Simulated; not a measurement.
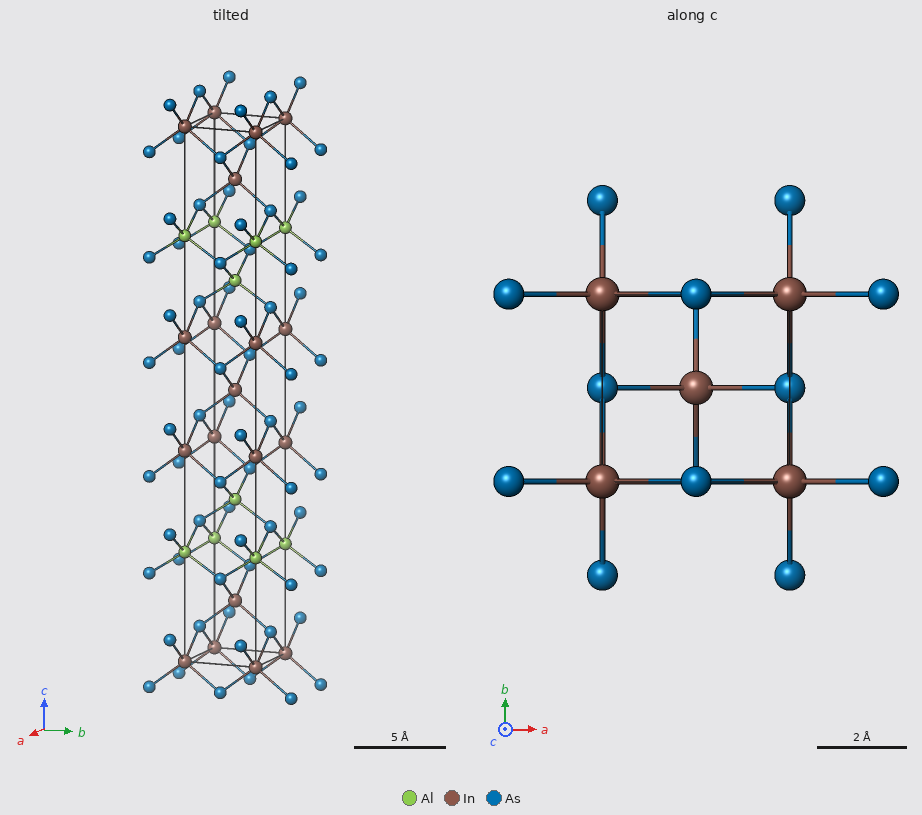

Drawn in the ball-and-stick manner and seen slightly off an axis and along the c axis. The outline marks the conventional unit cell. A few atoms beyond the faces are included. Cell: a = 4.24 Å, b = 4.24 Å, c = 30.07 Å, α = 90.00°, β = 90.00°, γ = 90.00°.

Starting structure: a structure type filled with these elements by a generator (whether the compound takes this form wasn't checked). Earlier steps of the study, as a rule a relaxation of our own, may have changed the cell and positions, so they can lie some per cent off the listed ones. It was the input of a calculation with the program.

Q: Notes on the structure:

A: Its composition is Al$_{2}$In$_{3}$As$_{5}$. The lattice is body-centred tetragonal and the space group I-4m2 (No. 119). The cell comprises 2 formula units: 4 Al, 6 In, 10 As. Each Al atom is coordinated by four As in a tetrahedral arrangement at about 2.5 Å. Each In atom has four As in a tetrahedral arrangement at about 2.7 Å around it. As takes three kinds of site: 2d with four Al in a tetrahedral arrangement at about 2.5 Å; 4f with two Al and two In in a tetrahedral arrangement (about 2.5 Å to Al, 2.7 Å to In); 4f with four In in a tetrahedral arrangement at about 2.7 Å. The bonds build a three-dimensional framework.

The calculation: DFT PBEsol, scalar-relativistic, plane waves, PAW, with a 420 eV plane-wave basis, k-points about 0.17 Å⁻¹ apart, Gaussian smearing of 0.01 eV, no spin polarisation.

Q: Is it conducting or gapped at this level?

A: A semiconductor at this level, with a gap of 0.11 eV, direct.

Q: Predict the Bader charges.

A: Al +1.88 e; In +0.71 e; As -1.86 to -0.71 e.

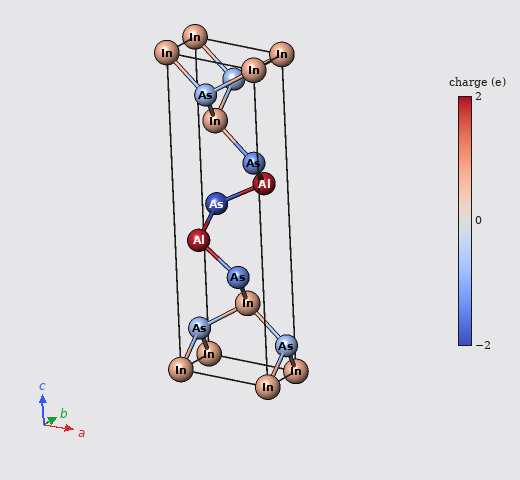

The atoms coloured by those charges. The run's cell of 10 atoms is drawn in a reduced setting, so axes and origin can differ from the first picture.

Q: Are forces and stress small enough to call this relaxed?

A: No. The largest force is 0.09 eV/Å, on As. The pressure is -2.3 GPa, so the cell would contract.

Timing: the PBEsol single point behind this (10 atoms in its input) took 8.1 min of wall time on 4 threads of Arm Neoverse V2, with a peak memory of 4.2 GiB. Command: `dft run input.yaml --threads 4 --pin off --max-ram 8192MiB --backend cpu --events-out ev --progress --plain --runs-dir out`. The host was shared, so the time is rough. The program was a development build.
